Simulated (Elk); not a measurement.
**Density-of-states calculation, with input and output: SnSb**

The run: density-of-states calculation of SnSb (defect cell, 2 atoms in the cell). Method and program: DFT, LDA (Perdew-Wang), all-electron APW+lo, Dirac cores, scalar-relativistic bands, no spin polarisation (Elk 11.2.3 (patched build)).

It belongs to a series of runs on one base structure; here: atom 1 (Sn) replaced by Sb.

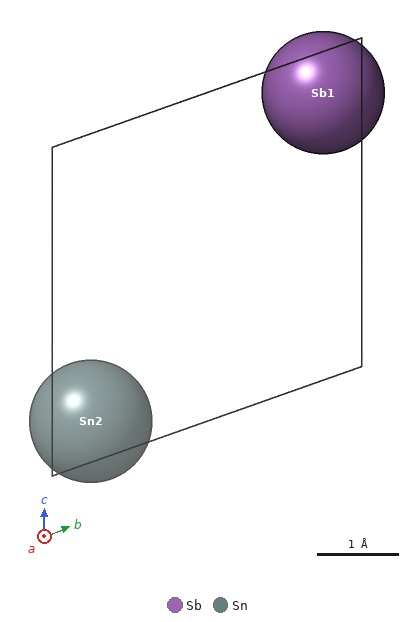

Figure 1. The structure (spheres-only view of the cell of the calculation, along the a axis; atoms are numbered from 1 in the order of the input).

**Input (elk.in)**
```
tasks
  0
  10

xctype
  3

rgkmax
  7.0

gmaxvr
  12.0

lmaxapw
  8

lmaxo
  6

lmaxi
  3

nrmtscf
  1.5

nempty
  10

epspot
  1e-06

epsengy
  1e-05

maxscl
  120

lradstp
  4

swidth
  0.003

sppath
  './'

avec
  0.00000000000 6.29068339192 6.29068339192
  6.29068339192 0.00000000000 6.29068339192
  6.29068339192 6.29068339192 0.00000000000

atoms
  2
  'Sb.in'
  1
  0.875000000000 0.875000000000 0.875000000000   0.000 0.000 0.000
  'Sn.in'
  1
  0.125000000000 0.125000000000 0.125000000000   0.000 0.000 0.000

ngridk
  7 7 7

wplot
  150 100 1
  -0.45 0.75
```

Command:
```bash
OMP_NUM_THREADS=1 elk
```

**Standard output**
```
┌─────────────────────────────────┐
│ Elk code version 11.2.3 started │
└─────────────────────────────────┘

┌──────────────────┐
│ Current task : 0 │
└──────────────────┘

Info(findsymcrys): atomic basis shift (lattice) :
  0.1250000000      0.1250000000      0.1250000000
See GEOMETRY.OUT for new atomic positions

Warning(gndstate): core states of species 1 leak from the muffin-tin :   0.8953726726E-03

┌───────────────────┐
│ Current task : 10 │
└───────────────────┘

Info(writedos):
 Total density of states written to TDOS.OUT

 Partial density of states written to PDOS_Sss_Aaaaa.OUT
 for all species and atoms

 Spin-quantisation axis :    0.000000000       0.000000000       1.000000000

 Eigenvalues of a random matrix symmetrised with the site
 symmetries in the Yₗₘ basis written to ELMIREP.OUT for all
 species and atoms. Degenerate eigenvalues correspond to
 irreducible representations of each site symmetry group

 Interstitial density of states written to IDOS.OUT

 Fermi energy is at zero in plots

 DOS units are states/Hartree/unit cell

┌──────────────────┐
│ Elk code stopped │
└──────────────────┘
```

**INFO.OUT (set-up, first and last loops)**
```
┌─────────────────────────┐
│ Elk code version 11.2.3 │
└─────────────────────────┘

All units are atomic (Hartree, Bohr, etc.)

┌─────────────────────────────────────────────────┐
│ Ground-state run starting from atomic densities │
└─────────────────────────────────────────────────┘

Lattice vectors :
   0.000000000       6.290683392       6.290683392
   6.290683392       0.000000000       6.290683392
   6.290683392       6.290683392       0.000000000

Reciprocal lattice vectors :
 -0.4994040326      0.4994040326      0.4994040326
  0.4994040326     -0.4994040326      0.4994040326
  0.4994040326      0.4994040326     -0.4994040326

Unit cell volume      :    497.8786223
Brillouin zone volume :   0.4982142279

Muffin-tin inner radius fraction :   0.1000000000E-01

Nuclei treated as point charges

Species : 1 (Sb)
 parameters loaded from : Sb.in
 name : antimony
 nuclear charge    :   -51.00000000
 electronic charge :    51.00000000
 atomic mass :    221954.9021
 muffin-tin radius :    2.580000000
 number of radial points in muffin-tin :    897
 inner part over the whole radius :   0.9811692164E-02
 number on inner part of muffin-tin    :    645
 approximate nuclear radius :   0.8886795689E-04
 number of mesh points to nuclear radius :    337
 atomic positions (lattice), magnetic fields (Cartesian) :
  1 :   0.00000000  0.00000000  0.00000000    0.00000000  0.00000000  0.00000000

Species : 2 (Sn)
 parameters loaded from : Sn.in
 name : tin
 nuclear charge    :   -50.00000000
 electronic charge :    50.00000000
 atomic mass :    216395.0922
 muffin-tin radius :    2.580000000
 number of radial points in muffin-tin :    897
 inner part over the whole radius :   0.9839056278E-02
 number on inner part of muffin-tin    :    645
 approximate nuclear radius :   0.8828114845E-04
 number of mesh points to nuclear radius :    336
 atomic positions (lattice), magnetic fields (Cartesian) :
  1 :   0.25000000  0.25000000  0.25000000    0.00000000  0.00000000  0.00000000

Total number of atoms per unit cell :    2
Total muffin-tin volume :    143.8724777
 ratio of muffin-tin to unit cell volume :   0.2889709886

Spin treatment :
 spin-unpolarised

Number of Bravais lattice symmetries :   48
Number of crystal symmetries         :   24
Crystal has no inversion symmetry
Complex Hermitian eigensolver will be used

k-point grid :      7     7     7
k-point offset :    0.000000000       0.000000000       0.000000000
k-point set is reduced with full crystal symmetry group
Total number of k-points :       30

Muffin-tin radius times maximum |G+k| :    7.000000000
 using average radius
Maximum |G+k| for APW functions       :    2.713178295
Maximum (1/2)|G+k|²                   :    3.680668229
Maximum |G| for potential and density :    12.00000000
Constant for pseudocharge density :    8
 order of it for each species :   15  15
 order of it for pair densities of each species (exact exchange by exxq0 0: 15) :   10  10
Radial integration step length :    4

G-vector grid sizes :     35    35    35
Number of G-vectors :    14361

Maximum angular momentum used for
 APW functions            :    8
 outer part of muffin-tin :    6
 inner part of muffin-tin :    3

Total nuclear charge    :   -101.0000000
Total core charge       :    66.00000000
Total valence charge    :    35.00000000
Total excess charge     :    0.000000000
Total electronic charge :    101.0000000

Effective Wigner radius, rₛ :    1.055774493

Number of empty states         :     20
Total number of valence states :     38
Total number of core states    :     66

Third-order local-orbitals added for an l without core states : T
Total number of local-orbitals :     32

Exchange-correlation functional :      3     0     0
 Perdew-Wang/Ceperley-Alder, Phys. Rev. B 45, 13244 (1992)
 gradient requirement :    0
 local density approximation (LDA)

Smearing type :    3
 Fermi-Dirac
Smearing width :   0.3000000000E-02
Effective electronic temperature (K) :    947.3250744

Mixing type :    3
 Broyden mixing, J. Phys. A: Math. Gen. 17, L317 (1984)

Kohn-Sham potential initialised from atomic data

┌──────────────────────────────┐
│ Self-consistent loop started │
└──────────────────────────────┘

┌─────────────────┐
│ Loop number : 1 │
└─────────────────┘

Energies :
 Fermi                       :     0.68566351380304E-01
 sum of occupied eigenvalues :     -7667.0289726660
 electron kinetic            :      13329.996429083
 core electron kinetic       :      12944.397028616
 Coulomb                     :     -25657.140143419
 Coulomb potential           :     -20559.408917546
 nuclear-nuclear             :     -1091.9821100594
 electron-nuclear            :     -28590.084542809
 Hartree                     :      4024.9265094493
 Madelung                    :     -15377.435684646
 xc potential                :     -437.61648420258
 exchange                    :     -315.44523385706
 correlation                 :     -9.6785366600057
 electron entropic           :    -0.11668944839526E-02
 total energy                :     -12652.268651748

Charges :
 core                        :    66.00000000
 valence                     :    35.00000000
 interstitial                :    3.828306758
 muffin-tins (core leakage)
  species : 1 (Sb)
   atom 1                    :    49.08125672     (  0.9182733495E-03)
  species : 2 (Sn)
   atom 1                    :    48.09043652     (  0.7794607045E-04)
 total in muffin-tins        :    97.17169324
 total calculated charge     :    100.9988933
 total charge                :    101.0000000
 error                       :   0.1106712835E-02

┌─────────────────┐
│ Loop number : 2 │
└─────────────────┘

Energies :
 Fermi                       :     0.69331378153199E-01
 sum of occupied eigenvalues :     -7666.9691061914
 electron kinetic            :      13329.897613412
 core electron kinetic       :      12944.327329801
 Coulomb                     :     -25657.163752380
 Coulomb potential           :     -20559.415105841
 nuclear-nuclear             :     -1091.9821100594
 electron-nuclear            :     -28590.125224625
 Hartree                     :      4024.9435823037
 Madelung                    :     -15377.456199460
 xc potential                :     -437.45161376280
 exchange                    :     -315.44602360420
 correlation                 :     -9.6785412543537
 electron entropic           :    -0.11684644669254E-02
 total energy                :     -12652.391872291

Charges :
 core                        :    66.00000000
 valence                     :    35.00000000
 interstitial                :    3.828982977
 muffin-tins (core leakage)
  species : 1 (Sb)
   atom 1                    :    49.07972566     (  0.9181146604E-03)
  species : 2 (Sn)
   atom 1                    :    48.09129136     (  0.7791006724E-04)
 total in muffin-tins        :    97.17101702
 total calculated charge     :    100.9988935
 total charge                :    101.0000000
 error                       :   0.1106456479E-02

RMS change in Kohn-Sham potential (target) :   0.4795986076E-01 (  0.1000000000E-05)
Absolute change in total energy (target)   :   0.1232205432     (  0.1000000000E-04)

[... loops left out ...]

┌──────────────────┐
│ Loop number : 16 │
└──────────────────┘

Energies :
 Fermi                       :     0.15362048695426
 sum of occupied eigenvalues :     -7659.4070909279
 electron kinetic            :      13331.713353839
 core electron kinetic       :      12945.110576660
 Coulomb                     :     -25658.460928238
 Coulomb potential           :     -20559.893806294
 nuclear-nuclear             :     -1091.9821100594
 electron-nuclear            :     -28592.226491039
 Hartree                     :      4025.7476728604
 Madelung                    :     -15378.514025091
 xc potential                :     -431.22663847313
 exchange                    :     -315.48692425273
 correlation                 :     -9.6785770678256
 electron entropic           :    -0.12781624747196E-02
 total energy                :     -12651.914353881

Charges :
 core                        :    66.00000000
 valence                     :    35.00000000
 interstitial                :    3.881216314
 muffin-tins (core leakage)
  species : 1 (Sb)
   atom 1                    :    49.00265008     (  0.8953726770E-03)
  species : 2 (Sn)
   atom 1                    :    48.11613360     (  0.7569208266E-04)
 total in muffin-tins        :    97.11878369
 total calculated charge     :    100.9989208
 total charge                :    101.0000000
 error                       :   0.1079203705E-02

RMS change in Kohn-Sham potential (target) :   0.7615811238E-08 (  0.1000000000E-05)
Absolute change in total energy (target)   :   0.2723216312E-05 (  0.1000000000E-04)

Convergence targets achieved

┌──────────────────┐
│ Loop number : 17 │
└──────────────────┘

Energies :
 Fermi                       :     0.15362048732002
 sum of occupied eigenvalues :     -7659.4070908959
 electron kinetic            :      13331.713353789
 core electron kinetic       :      12945.110576641
 Coulomb                     :     -25658.460928161
 Coulomb potential           :     -20559.893806262
 nuclear-nuclear             :     -1091.9821100594
 electron-nuclear            :     -28592.226490932
 Hartree                     :      4025.7476728299
 Madelung                    :     -15378.514025030
 xc potential                :     -431.22663842316
 exchange                    :     -315.48692425174
 correlation                 :     -9.6785770678708
 electron entropic           :    -0.12781624779766E-02
 total energy                :     -12651.914353854

Charges :
 core                        :    66.00000000
 valence                     :    35.00000000
 interstitial                :    3.881216315
 muffin-tins (core leakage)
  species : 1 (Sb)
   atom 1                    :    49.00265008     (  0.8953726726E-03)
  species : 2 (Sn)
   atom 1                    :    48.11613360     (  0.7569208219E-04)
 total in muffin-tins        :    97.11878368
 total calculated charge     :    100.9989208
 total charge                :    101.0000000
 error                       :   0.1079203703E-02

┌──────────────────────────────┐
│ Self-consistent loop stopped │
└──────────────────────────────┘

Warning : core states of species 1 leak from the muffin-tin :   0.8953726726E-03

Wrote STATE.OUT
```

**File EVALCORE.OUT**
```
Species :    1 (Sb), atom :    1
 n =  1, l =  0, k =  1 :   -1111.360227
 n =  2, l =  0, k =  1 :   -168.8323191
 n =  2, l =  1, k =  1 :   -158.0131544
 n =  2, l =  1, k =  2 :   -148.7719839
 n =  3, l =  0, k =  1 :   -32.82684009
 n =  3, l =  1, k =  1 :   -28.39759492
 n =  3, l =  1, k =  2 :   -26.69282306
 n =  3, l =  2, k =  2 :   -18.84165474
 n =  3, l =  2, k =  3 :   -18.48694224
 n =  4, l =  0, k =  1 :   -5.135344035
 n =  4, l =  1, k =  1 :   -3.635087555
 n =  4, l =  1, k =  2 :   -3.316359249

Species :    2 (Sn), atom :    1
 n =  1, l =  0, k =  1 :   -1064.019187
 n =  2, l =  0, k =  1 :   -160.3632574
 n =  2, l =  1, k =  1 :   -149.8571232
 n =  2, l =  1, k =  2 :   -141.3929694
 n =  3, l =  0, k =  1 :   -30.68205948
 n =  3, l =  1, k =  1 :   -26.40763545
 n =  3, l =  1, k =  2 :   -24.86222449
 n =  3, l =  2, k =  2 :   -17.27826905
 n =  3, l =  2, k =  3 :   -16.95886883
 n =  4, l =  0, k =  1 :   -4.601273807
```

**File LINENGY.OUT**
```
Species : 1 (Sb), atom : 1
 APW functions :
  l = 0, energy derivative = 0 :   0.1500000000
  l = 1, energy derivative = 0 :   0.1500000000
  l = 2, energy derivative = 0 :   0.1500000000
  l = 3, energy derivative = 0 :   0.1500000000
  l = 4, energy derivative = 0 :   0.1500000000
  l = 5, energy derivative = 0 :   0.1500000000
  l = 6, energy derivative = 0 :   0.1500000000
  l = 7, energy derivative = 0 :   0.1500000000
  l = 8, energy derivative = 0 :   0.1500000000
 local-orbital functions :
  l.o. = 1, l = 0, energy derivative = 0 :   0.1500000000
  l.o. = 1, l = 0, energy derivative = 1 :   0.1500000000
  l.o. = 2, l = 1, energy derivative = 0 :   0.1500000000
  l.o. = 2, l = 1, energy derivative = 1 :   0.1500000000
  l.o. = 3, l = 2, energy derivative = 0 :   0.1500000000
  l.o. = 3, l = 2, energy derivative = 1 :   0.1500000000
  l.o. = 4, l = 2, energy derivative = 0 :   0.1500000000
  l.o. = 4, l = 2, energy derivative = 0 :  -0.9155963369
  l.o. = 5, l = 0, energy derivative = 0 :   0.1500000000
  l.o. = 5, l = 0, energy derivative = 0 :   0.3978986468E-01

Species : 2 (Sn), atom : 1
 APW functions :
  l = 0, energy derivative = 0 :   0.1500000000
  l = 1, energy derivative = 0 :   0.1500000000
  l = 2, energy derivative = 0 :   0.1500000000
  l = 3, energy derivative = 0 :   0.1500000000
  l = 4, energy derivative = 0 :   0.1500000000
  l = 5, energy derivative = 0 :   0.1500000000
  l = 6, energy derivative = 0 :   0.1500000000
  l = 7, energy derivative = 0 :   0.1500000000
  l = 8, energy derivative = 0 :   0.1500000000
 local-orbital functions :
  l.o. = 1, l = 0, energy derivative = 0 :   0.1500000000
  l.o. = 1, l = 0, energy derivative = 1 :   0.1500000000
  l.o. = 2, l = 1, energy derivative = 0 :   0.1500000000
  l.o. = 2, l = 1, energy derivative = 1 :   0.1500000000
  l.o. = 3, l = 2, energy derivative = 0 :   0.1500000000
  l.o. = 3, l = 2, energy derivative = 1 :   0.1500000000
  l.o. = 4, l = 1, energy derivative = 0 :   0.1500000000
  l.o. = 4, l = 1, energy derivative = 0 :   -2.980997971
  l.o. = 5, l = 2, energy derivative = 0 :   0.1500000000
  l.o. = 5, l = 2, energy derivative = 0 :  -0.6432344782
```

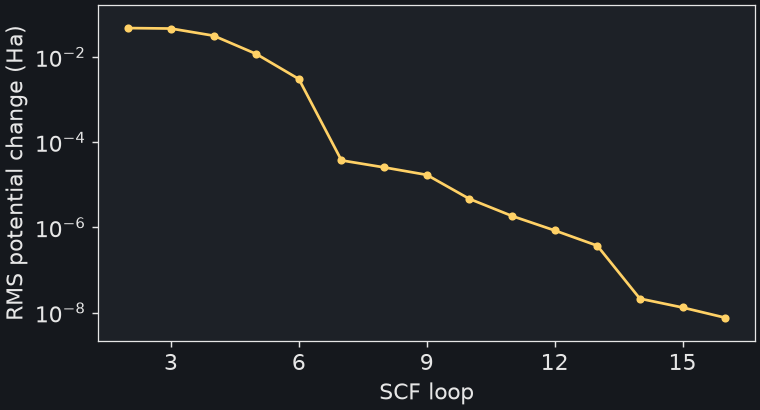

Figure 2. Convergence of the self-consistent field: RMS potential change against the SCF loop. The residual falls at every step.

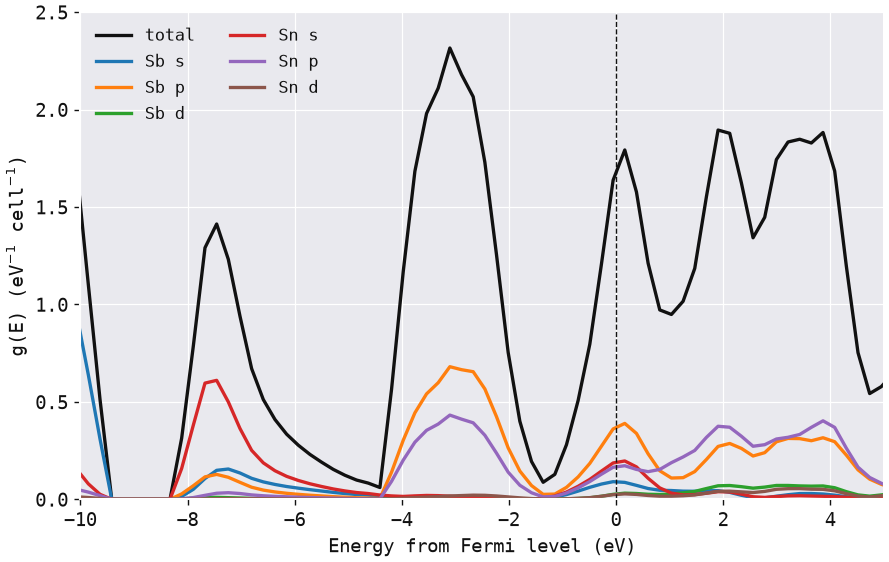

Figure 3. Density of states (resolved by atom and angular momentum inside the muffin-tin spheres), with energies from the Fermi level.

**Key numbers**

- outcome: converged
- total energy: −12651.914354 hartree
- Fermi energy: 0.153620 hartree
- hardware: 1 thread of Arm Neoverse V1, 112 GiB of memory available, shared host
- wall time: 23 s
- peak memory: 0.06 GiB

**Notes**

The program warns: core states of species 1 leak from the muffin-tin.
